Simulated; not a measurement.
Consider Sc.

```cif
data_structure
_symmetry_space_group_name_H-M 'P 1'
_symmetry_Int_Tables_number 1
_cell_length_a 4.6821
_cell_length_b 4.6821
_cell_length_c 4.6821
_cell_angle_alpha 90.000
_cell_angle_beta 90.000
_cell_angle_gamma 90.000
_cell_volume 102.64
loop_
_atom_site_label
_atom_site_type_symbol
_atom_site_fract_x
_atom_site_fract_y
_atom_site_fract_z
_atom_site_occupancy
Sc1 Sc 0.00000 0.00000 0.00000 1
Sc2 Sc 0.50000 0.50000 0.00000 1
Sc3 Sc 0.50000 0.00000 0.50000 1
Sc4 Sc 0.00000 0.50000 0.50000 1
```

Space group Fm-3m; set up as Sc, fcc; a generated structure, not necessarily the stable one; changed on purpose from its base cell (volume × 1.04); the program warned that a starting moment wasn't kept; spin-polarised, but the moments vanished.

Computed with DFT, PBE, plane waves (420 eV) with PAW, scalar-relativistic.

Q: Predict the valence pseudo-density and electron localisation function between the atoms.

A: Sc–Sc (3.31 Å): ρ is about 0.11 e/Å³ halfway; the ELF is about 0.30 at the midpoint: no shared electron pair shows on this line.
The ELF has a maximum of about 0.75 in the space between the atoms, 2.3 Å from six Sc atoms, on no atom or two-centre bond.

Q: Does the calculation make it a metal, or give it a gap?

A: It has no gap at the Fermi level at this level of theory.

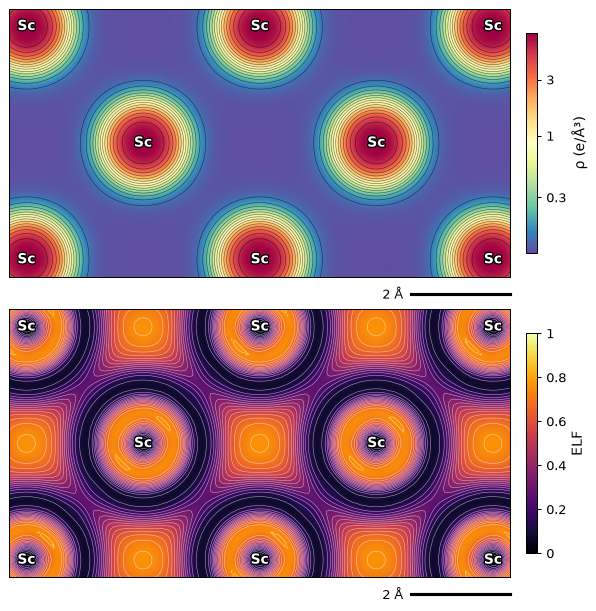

Computed valence pseudo-density and electron localisation function on the (100) plane of the conventional cell, in this order. 

Timing: a run of the PBE equation of state behind this took 2.8 s of wall time on 2 threads of Arm Neoverse V2, with a peak memory of 0.28 GiB. Launch command: `dft run input.yaml --threads 2 --pin off --max-ram 6144MiB --backend cpu --events-out ev --progress --plain --runs-dir out`. The host was shared, and the program was a development build.
